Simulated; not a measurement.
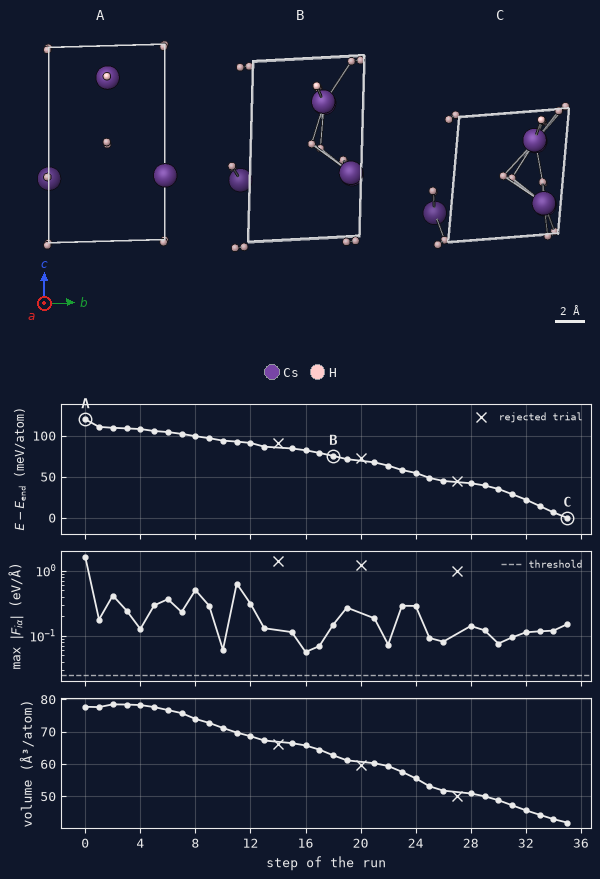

Frames of a relaxation of solid CsH$_{3}$ (a generated structure, set up in P1) (coarse preliminary run), marked on the history of the run. A ball-and-stick model of the cell of the calculation, seen along the a axis.

All numbers below come from DFT PBE, scalar-relativistic, plane waves, PAW. (plane-wave cutoff 420 eV; k-point mesh 4 × 2 × 1; occupations gaussian; smearing width 0.1 eV; no spin polarisation; cell and atoms relaxed; force threshold 0.025 eV/Å; at most 60 steps)

Describe the path.

Answer. The run was cut off at its time limit before the relaxation converged, so the last structure is only a point on the way. Over 32 accepted moves (35 points after the start) the energy falls by 120 meV per atom. Largest force component: 1.6 eV/Å at the start, 0.15 eV/Å at the end. The pressure goes from −0.19 to 0.00 GPa. The line search rejected the trial steps at points 14, 20, 27 of the run, counted from 0. The atom that moves furthest relative to the cell is an H atom (2.52 Å along [3 3 1]). By element the largest moves are H 2.52 Å, Cs 1.96 Å. The volume changes by −46.1 %, with a 5.633 → 5.055 Å (−10.3 %), b 8.103 → 7.686 Å (−5.2 %), c 13.636 → 8.788 Å (−35.6 %), α 88.4° → 80.5°, β 87.6° → 84.8°, γ 90.3° → 91.3°. Some distances before and after: Cs–H 8.469 → 3.176 Å, Cs–H 8.167 → 2.912 Å, Cs–H 5.765 → 3.180 Å, Cs–H 5.429 → 2.943 Å. New near contacts form: Cs–H (5.18 → 3.22 Å), Cs–H (5.43 → 2.94 Å), Cs–H (5.44 → 2.99 Å), Cs–H (5.52 → 3.19 Å). Bond angles that change, for instance: H–Cs–H 175.8° → 119.7°, Cs–H–Cs 175.8° → 119.7°, H–Cs–H 173.3° → 118.4°. The space group stays P1 (No. 1). The run took 3.3 min on 1 thread of Arm Neoverse V2, with other jobs on the host, peak memory 0.55 GiB. From step 0 to 18: Cs and H atoms move most (1.77 Å), volume −19.3 %, energy −44.6 meV per atom. From step 18 to 35: an H atom moves most (1.64 Å), volume −33.2 %, energy −75.5 meV per atom.

| step | E − E(0), meV/atom | largest force component, eV/Å | pressure, GPa | volume, Å³/atom | note |
| --- | --- | --- | --- | --- | --- |
| 0 | 0.00 | 1.6219 | -0.19 | 77.707 |  |
| 1 | -9.21 | 0.1776 | 0.01 | 77.617 |  |
| 2 | -10.35 | 0.4154 | 0.03 | 78.462 |  |
| 3 | -11.08 | 0.2443 | -0.03 | 78.401 |  |
| 4 | -11.86 | 0.1275 | -0.03 | 78.247 |  |
| 5 | -14.24 | 0.2926 | -0.08 | 77.622 |  |
| 6 | -15.53 | 0.3647 | -0.15 | 76.698 |  |
| 7 | -17.78 | 0.2319 | -0.12 | 75.750 |  |
| 8 | -20.55 | 0.5035 | -0.13 | 73.958 |  |
| 9 | -23.02 | 0.2888 | -0.12 | 72.720 |  |
| 10 | -26.01 | 0.0612 | -0.03 | 71.150 |  |
| 11 | -27.14 | 0.6335 | -0.15 | 69.736 |  |
| 13 | -33.35 | 0.1309 | -0.05 | 67.283 |  |
| 14 | -28.67 | 1.3896 | -0.20 | 66.320 | rejected |
| 15 | -35.51 | 0.1141 | -0.05 | 66.472 |  |
| 17 | -40.96 | 0.0696 | -0.05 | 64.466 |  |
| 18 | -44.59 | 0.1475 | -0.07 | 62.713 |  |
| 19 | -48.57 | 0.2709 | -0.09 | 61.146 |  |
| 21 | -52.47 | 0.1857 | -0.08 | 60.252 |  |
| 22 | -56.44 | 0.0734 | -0.09 | 59.386 |  |
| 23 | -61.83 | 0.2890 | -0.13 | 57.600 |  |
| 24 | -65.32 | 0.2877 | -0.10 | 55.577 |  |
| 26 | -75.15 | 0.0814 | -0.07 | 51.773 |  |
| 27 | -75.23 | 0.9738 | -0.24 | 50.182 | rejected |
| 28 | -77.92 | 0.1417 | -0.05 | 50.900 |  |
| 30 | -84.88 | 0.0762 | -0.08 | 48.813 |  |
| 31 | -91.26 | 0.0946 | -0.10 | 47.252 |  |
| 32 | -97.91 | 0.1133 | -0.10 | 45.683 |  |
| 34 | -113.47 | 0.1202 | -0.08 | 42.958 |  |
| 35 | -120.11 | 0.1506 | 0.00 | 41.900 |  |
